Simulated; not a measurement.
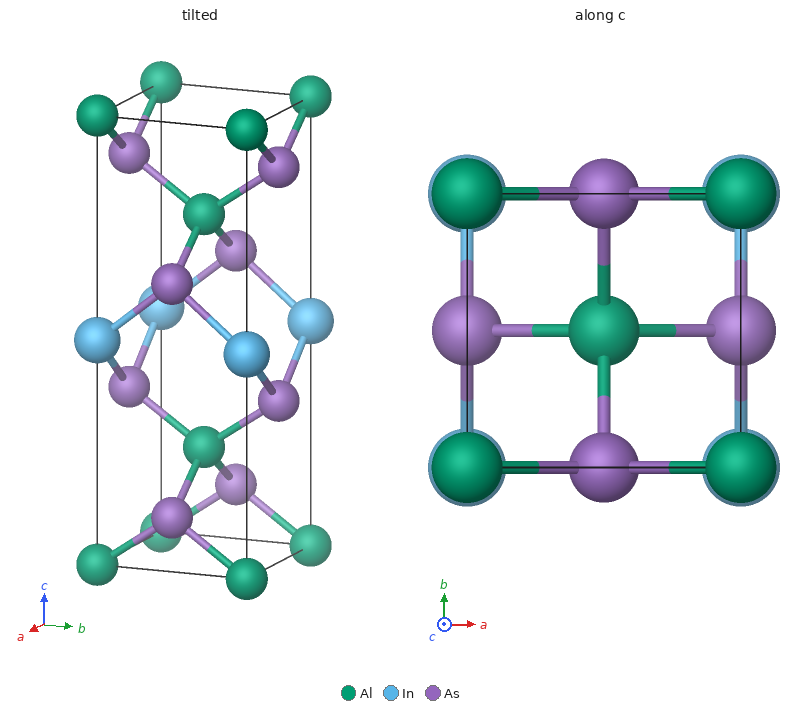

Ball-and-stick representation of a periodic structure, projected slightly off an axis and along the c axis. One conventional unit cell is framed, with atoms on its boundary repeated. Cell: a = 4.13 Å, b = 4.13 Å, c = 11.69 Å, α = 90.00°, β = 90.00°, γ = 90.00°.

Its origin is a structure type filled with these elements by a generator (whether the compound takes this form wasn't checked). Earlier steps of the study, as a rule a relaxation of our own, may have changed the cell and positions, so they can lie some per cent off the listed ones. It went into a calculation with the program.

Caption:

Answer. The structure is one of Al$_{3}$InAs$_{4}$. Space group P-4m2 (No. 115), lattice primitive tetragonal. The cell has 8 atoms, namely 3 Al, 1 In, 4 As. Al is linked to four As in a tetrahedral arrangement at about 2.5 Å. Each In atom has four As in a distorted tetrahedral arrangement at about 2.6 Å around it. As takes two kinds of site: 2g with four Al in a tetrahedral arrangement at about 2.5 Å; 2g with two Al and two In in a distorted tetrahedral arrangement (about 2.5 Å to Al, 2.6 Å to In). The bonds build a three-dimensional framework.

Level of theory and settings: DFT PBE, scalar-relativistic, plane waves, PAW, plane-wave cutoff 420 eV, an 8×8×4 k-point grid, Gaussian smearing of 0.02 eV, no spin polarisation.

What does the calculation say: metal or gapped?

Answer. A semiconductor at this level, with a gap of 1.03 eV, direct.

What net charge does each kind of atom have (Bader)?

Answer. Al +1.93 e; In +0.75 e; As -1.92 to -1.35 e.

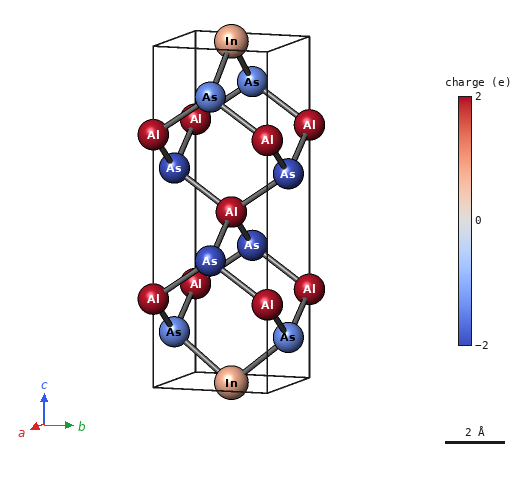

The atoms coloured by those charges. The run's cell of 8 atoms is drawn, so axes and origin can differ from the first picture.

Is the structure relaxed at this level of theory?

Answer. Yes. All forces vanish to within 0.01 eV/Å. The pressure is 0.0 GPa, close to zero.

The PBE single point behind this (8 atoms in its input) needed 63 s of wall time on 4 threads of Intel Xeon Platinum 8375C (Ice Lake), with a peak memory of 1.3 GiB. Launch command: `dft run input.yaml --threads 4 --pin off --max-ram 8192MiB --backend cpu --events-out ev --progress --plain --runs-dir out`. The host was shared, and the program was a development build.
